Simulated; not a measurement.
# MgTe (wurtzite type): independent-particle optics, part 2 of 3

How does MgTe (wurtzite type) absorb light if electrons and holes don't interact? Plan: HSE06 for the gap; optics with PBE on 6×6×4; optics with r2SCAN on 6×6×4; optics with PBE and scissors to the HSE06 gap on 6×6×4; optics with PBE with spin-orbit coupling on 6×6×2.

Plane waves, PAW; no local fields, no excitons; no spin-orbit coupling unless a run is so named. The steps go on from the part before.

**4. Optics, r2SCAN**

Contents of input.yaml:

```yaml
crystal:
  lattice:
    - [4.5776356408, 0.0, 0.0]
    - [-2.2888178204, 3.9643487542, 0.0]
    - [0.0, 0.0, 7.4550892847]
  atoms:
    - { symbol: Mg, position: [0.3333333333, 0.6666666667, -0.0006080512] }
    - { symbol: Mg, position: [0.6666666667, 0.3333333333, 0.4993919488] }
    - { symbol: Te, position: [0.3333333333, 0.6666666667, 0.3756080512] }
    - { symbol: Te, position: [0.6666666667, 0.3333333333, 0.8756080512] }
kpoints:
  mp_grid: { grid: [6, 6, 4] }
hamiltonian:
  xc: r2scan
scf:
  occupations: { method: fixed }
output:
  optics:
    e_range: [0, 15]
    de: 0.05
    sigma: 0.1
    bands: { spectra_wanted_up_to: 15 }
```

Started as:

```
$ dft run input.yaml --threads 4 --pin off --max-ram 3686MiB --backend cpu --events-out ev --progress --plain --runs-dir out
```

What it wrote:

```text
Warning: RAYON_NUM_THREADS=4 ignored (pool sized by the plan → 4); use --threads N
Engine: dft, aarch64-unknown-linux-gnu
Pseudopotentials: kind: paw
Pseudopotential: Mg, paw, valence charge 10, recommended cutoff 500 eV (meta_gga), Mg.paw
Pseudopotential: Te, paw, valence charge 16, recommended cutoff 500 eV (meta_gga), Te.paw
Functional definition: r2SCAN
  parameter k0 = 0.174
  parameter k1 = 0.065
  parameter a1 = 4.9479
  exchange = r2scan_x(k0 = k0, k1 = k1, a1 = a1)
  correlation = r2scan_c
Crystal: 4 atoms, lattice volume = 135.290 Å³
Basis set: ecut = 500 eV, 3417 PW (Γ), exchange–correlation on 144×144×240 points (64 copies of the dense FFT grid, shifted against one another)
Bands: 32, of which v1, the nominal top of the filled ones, is band 26 counted from 1 (25 counted from 0)
Symmetry: 12 space group operations
Space group: P63mc (ITA 186), of the structure as read, at distance tolerance 5.1e-5 Å
k-points: 21 of 144 (time reversal used)
Non-local potential: Mg, projectors of the file, l = 0: 3, l = 1: 2, l = 2: 1
Non-local potential: Te, projectors of the file, l = 0: 2, l = 1: 2, l = 2: 2, l = 3: 2
PAW form: soft (Blöchl's): semilocal exchange-correlation on the pseudo side does not see the compensation charge
PAW frozen core: Mg, regenerated for the run's functional (the file was generated under x = pbe(κ = 0.804, μ = 0.2195149727645171), c = pbe(β = 0.06672455060314922))
PAW frozen core: Te, regenerated for the run's functional (the file was generated under x = pbe(κ = 0.804, μ = 0.2195149727645171), c = pbe(β = 0.06672455060314922))
PAW one-centre angular grid: Mg, 302 points (default); XC on 224 Gauss nodes
PAW one-centre angular grid: Te, 590 points (default); XC on 160 Gauss nodes
Initial density: superposition of atomic densities (neutral atoms: chi_scale 0, normalization atom), corrected by the library's trained network
Initial wavefunctions: pseudopotential atomic-orbital guess
Functional: x = r2scan, c = r2scan; τ floored in thin density (d = 2e-4 eV/Å³)
SCF iter   1: F=—  HF=-17846.661567 eV  |F-HF|=—  |Δ(HF+E_count)|=         —  Δρ=4.56e-3  dr2=1.31e-2  dr2_τ=3.33e-3  ethr=1.77e-3  ⟨swp⟩=5.0  Hψ=2431  notcnv=0  defer=78
preconditioner: auto → Resta (q_TF=auto, 2.326 Å⁻¹)  ε∞=2.9  [insulator: Δε(μ)=3.098 eV  Ē_g=9.182 eV  n_scr=34 (ndim 8)  ℏωp=12.8 eV  f_vac=0.110  ε∞_Penn≈2.9]
SCF iter   2: F=—  HF=-17846.702366 eV  |F-HF|=—  |Δ(HF+E_count)|=   4.08e-2  Δρ=2.08e-3  dr2=5.66e-3  dr2_τ=9.05e-5  ethr=2.52e-5  ⟨swp⟩=3.0  Hψ=1473  notcnv=0  defer=82
SCF iter   3: F=—  HF=-17846.703086 eV  |F-HF|=—  |Δ(HF+E_count)|=   7.20e-4  Δρ=5.84e-4  dr2=6.89e-4  dr2_τ=1.38e-5  ethr=1.09e-5  ⟨swp⟩=3.0  Hψ=1227  notcnv=0  defer=82
SCF iter   4: F=—  HF=-17846.703153 eV  |F-HF|=—  |Δ(HF+E_count)|=   6.70e-5  Δρ=9.99e-5  dr2=1.99e-5  dr2_τ=1.64e-7  ethr=1.32e-6  ⟨swp⟩=2.0  Hψ=807  notcnv=0  defer=82
SCF iter   5: F=—  HF=-17846.703164 eV  |F-HF|=—  |Δ(HF+E_count)|=   1.10e-5  Δρ=2.03e-5  dr2=6.75e-7  dr2_τ=2.17e-8  ethr=3.84e-8  ⟨swp⟩=2.0  Hψ=805  notcnv=0  defer=39
SCF iter   6: F=—  HF=-17846.703146 eV  |F-HF|=—  |Δ(HF+E_count)|=   1.73e-5  Δρ=6.35e-6  dr2=6.04e-8  dr2_τ=9.15e-10  ethr=1.30e-9  ⟨swp⟩=2.0  Hψ=1015  notcnv=0  defer=37
SCF iter   7: F=—  HF=-17846.703147 eV  |F-HF|=—  |Δ(HF+E_count)|=   6.32e-8  Δρ=9.52e-7  dr2=2.06e-9  dr2_τ=4.81e-11  ethr=1.16e-10  ⟨swp⟩=2.0  Hψ=1014  notcnv=0  defer=37
SCF iter   8: F=—  HF=-17846.703147 eV  |F-HF|=—  |Δ(HF+E_count)|=   1.83e-9  Δρ=2.30e-7  dr2=8.68e-11  dr2_τ=1.07e-12  ethr=3.96e-12  ⟨swp⟩=2.0  Hψ=1015  notcnv=0  defer=37
SCF iter   9: F=-17846.703147 eV  HF=-17846.703147 eV  |F-HF|=7.28e-12  |Δ(HF+E_count)|=  6.55e-11  Δρ=5.06e-8  dr2=3.72e-12  dr2_τ=7.79e-14  ethr=1.00e-12  ⟨swp⟩=10.0  Hψ=3160  notcnv=0
SCF 1 converged in 9 iterations: F = -17846.703147 eV  dr2 = 3.72e-12
NSCF: frozen V_eff on 21 k-points
Optics k sum: 0 of 21 k-points
[...]
output.optics: what the bands over the 68 summed would add to eps1, eps2 and the energy-loss function is held between a lower and an upper bound (8 Lanczos steps). eps1, eps2 and their loss function (loss_summed_bands) are given on every row as the summed bands alone make them. Along an axis, on a row where the two bounds hold the loss function to about 1 % of the greater of itself and 0.5 % of |1/eps|, its cell (loss_completed) is given, with the completed eps1 and eps2 that it is formed of (a cell that is left empty reads nan in the table and null in the record). The two bounds hold it so along every axis on all 301 rows up to 15.000 eV. The run works to bound the rows up to 15.000 eV and no higher ones: a peak of the loss function over that energy may be left empty with no warning. To have the run work for it, set output.optics.bands.spectra_wanted_up_to to a higher energy. perfect_screening_sum, loss_f_sum_n_eff and, beside carriers, perfect_screening_limit are those of loss_summed_bands: over the bounded function the two sums would run over rows that are not all bounded, and lack what the bands left out lay past the top of the energy grid. Bounded is said of the bands left out alone, which are those that the basis at basis.ecutwfc holds: it says nothing of that cutoff, of the k-point mesh, of what the sum inside its cells errs by (eps2_relative_error), of the factors of all_electron_strengths, nor of how far the SCF is converged. The bands left out are taken at the k-points, and what their mean over the points' cells stands off that by is in neither bound: the run's estimate of it, which the test of a row counts in, is 0.06 % of |eps| at the most among the values given; where the mean stood off by over 0.5 % the points' spread read 0.1 to 3 times that
SCF converged after 9 iterations
Free energy (F): -17846.703147 eV
Harris-Foulkes:  -17846.703147 eV  (|F-HF|=7.28e-12)
Internal energy: -17846.703147 eV  (E = F + TS)
E sigma→0 (E₀):  -17846.703147 eV
Fermi energy:    4.051352 eV
--- Per-component energies (eV) ---
  E_band       = -1391.828648
  E_kinetic    = 511.440380
  E_local      = -6639.720524  (includes V_loc(G=0)·N_el)
  E_nonlocal   = -427.863009
  E_hartree    = 3160.754292
  E_xc         = -284.813340
  E_vxc        = -301.925431  (∫ρ·V_xc dr)
  E_paw        = -9967.714848  (= ΣΔE_a)
  E_vpaw       = -873.906974  (= ΣTr[D̂ρ^β])
  E_aug_tail   = -0.000083  (compensation charges beyond the density's cutoff)
  E_vtau       = 18.638376  (kinetic-family band-sum trace: ∫τ·v_τ [+ j·A + Jᵃ·Aᵃ] dr)
  E_ewald      = -4199.303310
  E_core_change = 0.517295  (= ΣΔE_core)
  E_smearing   = -0.000000  (= −TS)
  E_closure    = -0.000000  (closes the sum)
  Σ components = -17846.703147   (vs F -17846.703147, Δ=0.00e0)
--- Band table (eV; the first three rows and the last of 21) ---
  k-point 0: bands = ["-73.9317", "-73.9317", "-39.0310", "-39.0308", "-39.0297", "-39.0297", "-39.0297", "-39.0297", "-31.7452", "-31.7450", "-31.7444", "-31.7444", "-31.7444", "-31.7444", "-31.7336", "-31.7336", "-31.7332", "-31.7332", "-6.4692", "-5.8374", "0.8059", "3.5648", "3.5648", "4.0482", "4.0482", "4.0514", "7.2112", "7.6493", "9.8728", "9.8728", "10.2469", "10.8746"]
  k-point 1: bands = ["-73.9317", "-73.9317", "-39.0309", "-39.0308", "-39.0297", "-39.0297", "-39.0297", "-39.0297", "-31.7452", "-31.7451", "-31.7444", "-31.7444", "-31.7444", "-31.7444", "-31.7336", "-31.7336", "-31.7333", "-31.7333", "-6.3891", "-5.9451", "1.1570", "3.3068", "3.6296", "3.6296", "3.9708", "3.9708", "7.8066", "7.8689", "9.9007", "9.9007", "10.0176", "10.5704"]
  k-point 2: bands = ["-73.9317", "-73.9317", "-39.0309", "-39.0309", "-39.0297", "-39.0297", "-39.0297", "-39.0297", "-31.7451", "-31.7451", "-31.7444", "-31.7444", "-31.7444", "-31.7444", "-31.7334", "-31.7334", "-31.7334", "-31.7334", "-6.1805", "-6.1805", "2.0914", "2.0914", "3.7939", "3.7939", "3.7939", "3.7939", "8.1505", "8.1505", "10.1237", "10.1237", "10.1237", "10.1237"]
  k-point 20: bands = ["-73.9317", "-73.9317", "-39.0309", "-39.0309", "-39.0298", "-39.0298", "-39.0297", "-39.0297", "-31.7450", "-31.7450", "-31.7443", "-31.7443", "-31.7443", "-31.7443", "-31.7333", "-31.7333", "-31.7333", "-31.7333", "-5.6844", "-5.6844", "1.1366", "1.1366", "2.1092", "2.1092", "3.4268", "3.4268", "8.5075", "8.5075", "9.6051", "9.6051", "11.2698", "11.2698"]
```

It took 1.7 min on 4 threads of Arm Neoverse V1, shared host; peak memory 1.3 GiB.

From the head of optics.tsv:

```
# eps_inf(xx yy zz) = 5.224322 5.224322 5.302238
# eps_inf_bands = all
# eps_inf_summed_bands(xx yy zz) = 5.170583 5.170583 5.248342
# eps_inf_completed(xx yy zz) = 5.224322 5.224322 5.302238
# eps2_relative_error = 0.0010
# eps_inf_relative_error = 0.0037
# f_sum_n_eff(xx yy zz) = 24.000038 24.000038 23.926701 of n_electrons = 52.000000
# n_bands = 68
# n_bands_set_by = photon_energy
# valid_up_to_ev = 23.392821
# least_direct_gap_ev = 3.159848e0 at k(fractional) = 0.000000 0.000000 0.000000, k_point = 0, channel = 0, bands = 25 26 (counted from 0)
```

The dielectric function from optics.tsv (yy equals xx), one row in 9 (narrow peaks fall between the rows):

```tsv
E (eV)	ε₂ xx	ε₂ zz	ε₁ xx	ε₁ zz
2.95	0.00	0.00	7.01	7.20
3.40	0.52	0.58	8.14	8.42
3.85	0.91	1.04	9.64	10.00
4.30	4.76	5.73	12.98	15.49
4.75	10.86	13.06	13.47	11.04
5.20	13.83	11.19	-0.09	1.24
5.65	9.47	10.22	2.79	3.78
6.10	9.25	8.27	0.37	-1.02
6.55	7.90	9.30	-1.77	-1.87
7.00	7.46	6.30	-2.32	-3.13
7.45	4.46	4.19	-3.56	-3.36
7.90	3.45	3.37	-2.70	-2.57
8.35	3.01	3.19	-2.63	-2.44
8.80	2.16	1.94	-2.29	-2.42
9.25	1.55	1.44	-1.88	-1.75
9.70	1.27	1.21	-1.57	-1.45
10.15	1.03	0.96	-1.29	-1.17
10.60	0.81	0.84	-1.07	-0.99
11.05	0.68	0.77	-0.86	-0.80
11.50	0.54	0.64	-0.63	-0.60
11.95	0.50	0.55	-0.45	-0.51
12.40	0.44	0.50	-0.26	-0.30
12.85	0.47	0.50	-0.16	-0.27
13.30	0.52	0.41	-0.10	-0.11
13.75	0.42	0.37	-0.08	-0.06
14.20	0.37	0.36	-0.01	0.03
14.65	0.35	0.33	0.14	0.12
```

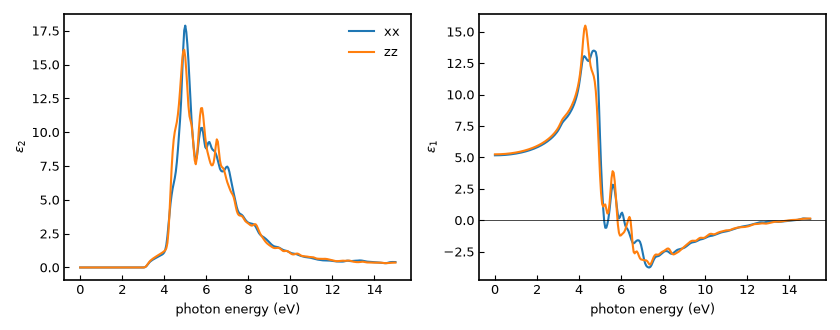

Imaginary (left) and real part (right) of the dielectric function.

Tallest peaks of ε₂ (mean of the periodic axes): 17.1 at 5.00 eV, 10.8 at 5.80 eV, 8.9 at 6.10 eV.

**5. Optics, PBE + 0.86 eV scissors**

The scissors of 0.856 eV comes from the difference of HSE06 and PBE direct gaps in separate runs.

Edit input.yaml of step 4 so:

```diff
@@ -13,3 +13,3 @@
 hamiltonian:
-  xc: r2scan
+  xc: pbe
 scf:
@@ -22 +22,2 @@
     bands: { spectra_wanted_up_to: 15 }
+    scissors: 0.856
```

Started as:

```
$ dft run input.yaml --threads 4 --pin off --max-ram 3686MiB --backend cpu --events-out ev --progress --plain --runs-dir out
```

What it wrote:

```text
Warning: RAYON_NUM_THREADS=4 ignored (pool sized by the plan → 4); use --threads N
[... 9 set-up lines as earlier in the session ...]
Crystal: 4 atoms, lattice volume = 135.290 Å³
Basis set: ecut = 420 eV, 2647 PW (Γ)
Bands: 32, of which v1, the nominal top of the filled ones, is band 26 counted from 1 (25 counted from 0)
[... 2 set-up lines as earlier in the session ...]
k-points: 21 of 144 (time reversal used)
[... 8 set-up lines as earlier in the session ...]
SCF iter   1: F=—  HF=-17811.047921 eV  |F-HF|=—  |Δ(HF+E_count)|=         —  Δρ=8.14e-4  dr2=1.76e-3  ethr=1.77e-3  ⟨swp⟩=5.0  Hψ=2566  notcnv=0  defer=79
preconditioner: auto → Resta (q_TF=auto, 2.326 Å⁻¹)  ε∞=3.2  [insulator: Δε(μ)=2.450 eV  Ē_g=8.555 eV  n_scr=34 (ndim 8)  ℏωp=12.8 eV  f_vac=0.110  ε∞_Penn≈3.2]
SCF iter   2: F=—  HF=-17811.044607 eV  |F-HF|=—  |Δ(HF+E_count)|=   3.31e-3  Δρ=5.23e-4  dr2=7.94e-4  ethr=3.39e-6  ⟨swp⟩=2.8  Hψ=1359  notcnv=0  defer=82
SCF iter   3: F=—  HF=-17811.044522 eV  |F-HF|=—  |Δ(HF+E_count)|=   8.53e-5  Δρ=2.46e-4  dr2=6.57e-5  ethr=1.53e-6  ⟨swp⟩=2.0  Hψ=1185  notcnv=0  defer=82
SCF iter   4: F=—  HF=-17811.044478 eV  |F-HF|=—  |Δ(HF+E_count)|=   4.44e-5  Δρ=1.09e-4  dr2=1.57e-5  ethr=1.26e-7  ⟨swp⟩=2.1  Hψ=1135  notcnv=0  defer=75
SCF iter   5: F=—  HF=-17811.044480 eV  |F-HF|=—  |Δ(HF+E_count)|=   2.30e-6  Δρ=2.04e-5  dr2=6.89e-7  ethr=3.02e-8  ⟨swp⟩=2.0  Hψ=1183  notcnv=0  defer=43
SCF iter   6: F=—  HF=-17811.044482 eV  |F-HF|=—  |Δ(HF+E_count)|=   2.38e-6  Δρ=1.08e-5  dr2=1.57e-7  ethr=1.32e-9  ⟨swp⟩=2.3  Hψ=1065  notcnv=0  defer=39
SCF iter   7: F=—  HF=-17811.044482 eV  |F-HF|=—  |Δ(HF+E_count)|=   6.48e-8  Δρ=1.35e-6  dr2=3.03e-9  ethr=3.02e-10  ⟨swp⟩=2.0  Hψ=1183  notcnv=0  defer=39
SCF iter   8: F=—  HF=-17811.044482 eV  |F-HF|=—  |Δ(HF+E_count)|=   4.04e-9  Δρ=8.98e-7  dr2=1.06e-9  ethr=5.83e-12  ⟨swp⟩=2.0  Hψ=1141  notcnv=0  defer=39
SCF iter   9: F=—  HF=-17811.044482 eV  |F-HF|=—  |Δ(HF+E_count)|=  3.06e-10  Δρ=1.29e-7  dr2=2.67e-11  ethr=2.04e-12  ⟨swp⟩=2.2  Hψ=1156  notcnv=0  defer=39
SCF iter  10: F=-17811.044482 eV  HF=-17811.044482 eV  |F-HF|=7.28e-12  |Δ(HF+E_count)|=  8.73e-11  Δρ=2.41e-8  dr2=1.42e-12  ethr=1.00e-12  ⟨swp⟩=10.2  Hψ=3159  notcnv=0
SCF 1 converged in 10 iterations: F = -17811.044482 eV  dr2 = 1.42e-12
NSCF: frozen V_eff on 21 k-points
Optics k sum: 0 of 21 k-points
[...]
output.optics: what the bands over the 65 summed would add to eps1, eps2 and the energy-loss function is held between a lower and an upper bound (8 Lanczos steps). eps1, eps2 and their loss function (loss_summed_bands) are given on every row as the summed bands alone make them. Along an axis, on a row where the two bounds hold the loss function to about 1 % of the greater of itself and 0.5 % of |1/eps|, its cell (loss_completed) is given, with the completed eps1 and eps2 that it is formed of (a cell that is left empty reads nan in the table and null in the record). The two bounds hold it so along every axis on all 301 rows up to 15.000 eV. The run works to bound the rows up to 15.000 eV and no higher ones: a peak of the loss function over that energy may be left empty with no warning. To have the run work for it, set output.optics.bands.spectra_wanted_up_to to a higher energy. perfect_screening_sum, loss_f_sum_n_eff and, beside carriers, perfect_screening_limit are those of loss_summed_bands: over the bounded function the two sums would run over rows that are not all bounded, and lack what the bands left out lay past the top of the energy grid. Bounded is said of the bands left out alone, which are those that the basis at basis.ecutwfc holds: it says nothing of that cutoff, of the k-point mesh, of what the sum inside its cells errs by (eps2_relative_error), of the factors of all_electron_strengths, nor of how far the SCF is converged. The bands left out are taken at the k-points, and what their mean over the points' cells stands off that by is in neither bound: the run's estimate of it, which the test of a row counts in, is 0.07 % of |eps| at the most among the values given; where the mean stood off by over 0.5 % the points' spread read 0.1 to 3 times that
SCF converged after 10 iterations
Free energy (F): -17811.044482 eV
Harris-Foulkes:  -17811.044482 eV  (|F-HF|=7.28e-12)
Internal energy: -17811.044482 eV  (E = F + TS)
E sigma→0 (E₀):  -17811.044482 eV
Fermi energy:    4.304819 eV
--- Per-component energies (eV) ---
  E_band       = -1337.260695
  E_kinetic    = 512.671507
  E_local      = -6637.317427  (includes V_loc(G=0)·N_el)
  E_nonlocal   = -428.225235
  E_hartree    = 3159.189606
  E_xc         = -306.451596
  E_vxc        = -282.985425  (∫ρ·V_xc dr)
  E_paw        = -9911.607672  (= ΣΔE_a)
  E_vpaw       = -819.782979  (= ΣTr[D̂ρ^β])
  E_aug_tail   = -0.000355  (compensation charges beyond the density's cutoff)
  E_ewald      = -4199.303310
  E_smearing   = -0.000000  (= −TS)
  E_closure    = 0.000000  (closes the sum)
  Σ components = -17811.044482   (vs F -17811.044482, Δ=0.00e0)
--- Band table (eV; the first three rows and the last of 21) ---
  k-point 0: bands = ["-70.8070", "-70.8070", "-37.5620", "-37.5619", "-37.5611", "-37.5611", "-37.5611", "-37.5611", "-30.7829", "-30.7827", "-30.7821", "-30.7821", "-30.7820", "-30.7820", "-30.7745", "-30.7745", "-30.7741", "-30.7741", "-5.8984", "-5.3025", "1.0879", "3.8261", "3.8261", "4.3019", "4.3019", "4.3048", "6.7665", "7.2951", "9.6049", "9.6049", "9.9641", "10.5707"]
  k-point 1: bands = ["-70.8070", "-70.8070", "-37.5620", "-37.5619", "-37.5611", "-37.5611", "-37.5611", "-37.5611", "-30.7829", "-30.7827", "-30.7821", "-30.7821", "-30.7820", "-30.7820", "-30.7745", "-30.7745", "-30.7742", "-30.7742", "-5.8227", "-5.4038", "1.4232", "3.5190", "3.8897", "3.8897", "4.2254", "4.2254", "7.4466", "7.4613", "9.6387", "9.6387", "9.7267", "10.2858"]
  k-point 2: bands = ["-70.8070", "-70.8070", "-37.5620", "-37.5620", "-37.5611", "-37.5611", "-37.5611", "-37.5611", "-30.7828", "-30.7828", "-30.7821", "-30.7821", "-30.7821", "-30.7821", "-30.7743", "-30.7743", "-30.7743", "-30.7743", "-5.6257", "-5.6257", "2.3218", "2.3218", "4.0511", "4.0511", "4.0511", "4.0511", "7.7684", "7.7684", "9.8597", "9.8597", "9.8597", "9.8597"]
  k-point 20: bands = ["-70.8070", "-70.8070", "-37.5620", "-37.5620", "-37.5612", "-37.5612", "-37.5612", "-37.5612", "-30.7827", "-30.7827", "-30.7820", "-30.7820", "-30.7820", "-30.7820", "-30.7743", "-30.7743", "-30.7742", "-30.7742", "-5.1583", "-5.1583", "1.3811", "1.3811", "2.3997", "2.3997", "3.6898", "3.6898", "8.2001", "8.2001", "9.4586", "9.4586", "10.8855", "10.8855"]
```

Wall time 72 s (4 threads of Arm Neoverse V1, shared host); peak memory 1.1 GiB.

optics.tsv begins:

```
# eps_inf(xx yy zz) = 5.297188 5.297188 5.380767
# eps_inf_bands = all
# eps_inf_summed_bands(xx yy zz) = 5.238473 5.238473 5.321851
# eps_inf_completed(xx yy zz) = 5.297188 5.297188 5.380767
# eps2_relative_error = 0.0009
# eps_inf_relative_error = 0.0037
# f_sum_n_eff(xx yy zz) = 21.966663 21.966663 21.954067 of n_electrons = 52.000000
# n_bands = 65
# n_bands_set_by = photon_energy
# valid_up_to_ev = 22.072617
# least_direct_gap_ev = 2.461672e0 at k(fractional) = 0.000000 0.000000 0.000000, k_point = 0, channel = 0, bands = 25 26 (counted from 0)
```

The dielectric function from optics.tsv (yy equals xx), one row in 8 (narrow peaks fall between the rows):

```
E (eV)  ε₂ xx  ε₂ zz  ε₁ xx  ε₁ zz
  3.10   0.00   0.00   7.16   7.35
  3.50   0.56   0.63   8.22   8.47
  3.90   0.99   1.11   9.10   9.37
  4.30   1.65   1.58  11.50  11.49
  4.70   7.07   9.12  13.02  17.06
  5.10  12.70  16.30  12.80  10.41
  5.50  14.62  11.01  -0.19  -0.73
  5.90   8.27   9.29   2.10   2.68
  6.30   9.49  10.05  -0.38  -2.06
  6.70   8.74   8.08  -1.52  -0.69
  7.10   7.36   7.31  -2.05  -2.97
  7.50   6.60   6.02  -4.02  -3.49
  7.90   4.08   3.81  -3.51  -3.24
  8.30   3.35   3.32  -2.94  -2.87
  8.70   2.77   3.02  -3.04  -3.02
  9.10   2.12   1.93  -2.56  -2.68
  9.50   1.58   1.44  -2.17  -2.06
  9.90   1.28   1.16  -1.84  -1.74
 10.30   1.04   0.98  -1.55  -1.50
 10.70   0.86   0.93  -1.32  -1.28
 11.10   0.69   0.77  -1.08  -0.99
 11.50   0.55   0.62  -0.88  -0.86
 11.90   0.50   0.61  -0.65  -0.69
 12.30   0.42   0.47  -0.50  -0.55
 12.70   0.42   0.47  -0.27  -0.40
 13.10   0.45   0.41  -0.19  -0.35
 13.50   0.51   0.40  -0.18  -0.20
 13.90   0.43   0.36  -0.16  -0.12
 14.30   0.38   0.36  -0.09  -0.05
 14.70   0.32   0.33   0.03   0.05
```

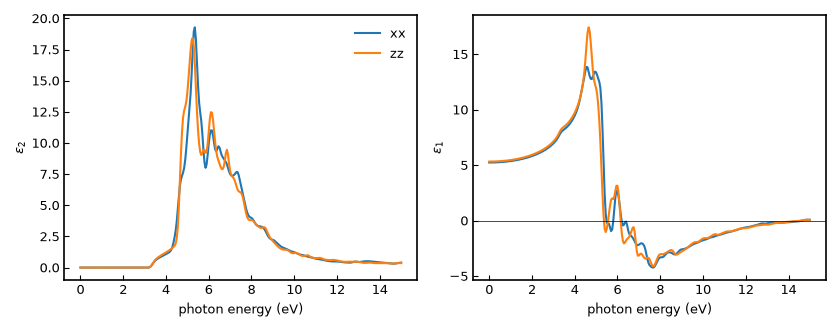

ε₂ and ε₁ against photon energy, from the bands summed.

Tallest peaks of ε₂ (mean of the periodic axes): 18.6 at 5.30 eV, 11.5 at 6.10 eV, 9.4 at 6.45 eV.

(Continued in part 3 of 3.)
